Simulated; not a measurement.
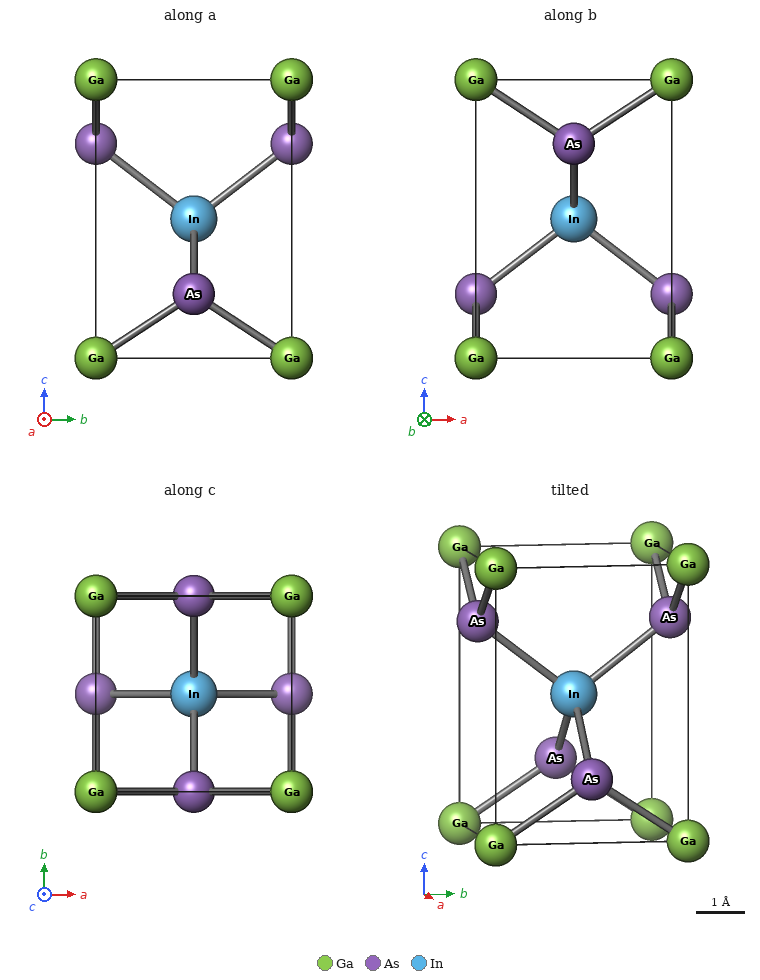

A ball-and-stick rendering, viewed along the a axis, along the b axis, along the c axis and slightly off an axis. The box is the conventional unit cell; atoms on or close to its faces, edges and corners are drawn wherever they repeat.

Lattice parameters: a = 4.156 Å, b = 4.156 Å, c = 5.914 Å, α = 90.00°, β = 90.00°, γ = 90.00°.

> Put the structure into a table of Wyckoff sites, with free fractional coordinates to two decimals.

Space group P-4m2 (No. 115).
| atom | site | x | y | z |
| --- | --- | --- | --- | --- |
| Ga | 1a | 0.00 | 0.00 | 0.00 |
| As | 2g | 0.00 | 0.50 | 0.23 |
| In | 1c | 0.50 | 0.50 | 0.50 |

Its origin is a structure type filled with these elements by a generator (whether the compound takes this form wasn't checked). Earlier steps of the study may have refined or changed the cell and positions. An electronic-structure calculation with the program was run on it.

Time and hardware: the r2SCAN single point behind this (4 atoms in its input) took 16 s on 2 threads of Arm Neoverse V1. Command: `dft run input.yaml --threads 2 --pin off --max-ram 2211MiB --backend cpu --events-out ev --progress --plain --runs-dir out`. The host was shared, and the program was a development build.
